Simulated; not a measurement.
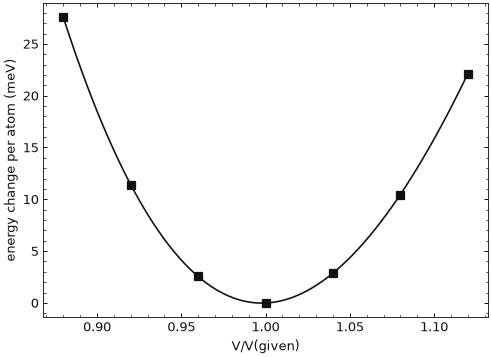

Plotted: energy change per atom against V/V(given) for Ba, space group Im-3m (No. 229).

Structure:
```yaml
crystal:
  lattice:
    - [-2.37894, 2.37894, 2.37894]
    - [2.37894, -2.37894, 2.37894]
    - [2.37894, 2.37894, -2.37894]
  atoms:
    - { symbol: Ba, position: [0.00000, 0.00000, 0.00000] }
```

Calculation: plane-wave DFT, scalar-relativistic PAW made under PBE with cores redone for the functional, no dispersion; the given relaxed cell is scaled uniformly, energy at zero smearing counts from the unscaled cell, pressure at the given Fermi-Dirac smearing is positive in compression. Level: LDA, no spin polarisation.

```
       setting     value
   wave cutoff    420 eV
smearing width    0.1 eV
        k mesh  15×15×15
```

V(given) is 53.85 Å³/atom.

This calculation gives: equilibrium volume 53.73 Å³/atom and bulk modulus 10.2 GPa.

Now the level changes from LDA to revPBE, each curve being scaled from that level's own relaxed cell. The second calculation uses k mesh 14×14×14. What happens?

The equilibrium volume rises from 53.73 to 66.98 Å³/atom (+25 %) and the bulk modulus falls from 10.2 to 8.1 GPa (−21 %). As usual, the local density approximation binds more tightly than this gradient-corrected functional.

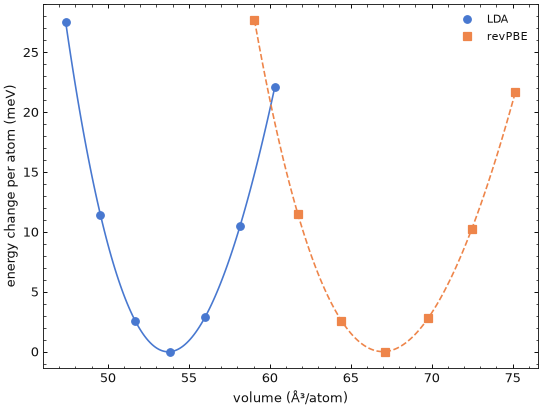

The two results together.

V0 and the bulk modulus come from third-order Birch–Murnaghan fits.

Run times: 14 timed runs behind this needed 1.3 to 2.4 s of wall time each (median 1.7 s), on 4 threads (processor not recorded). The program was a development build.
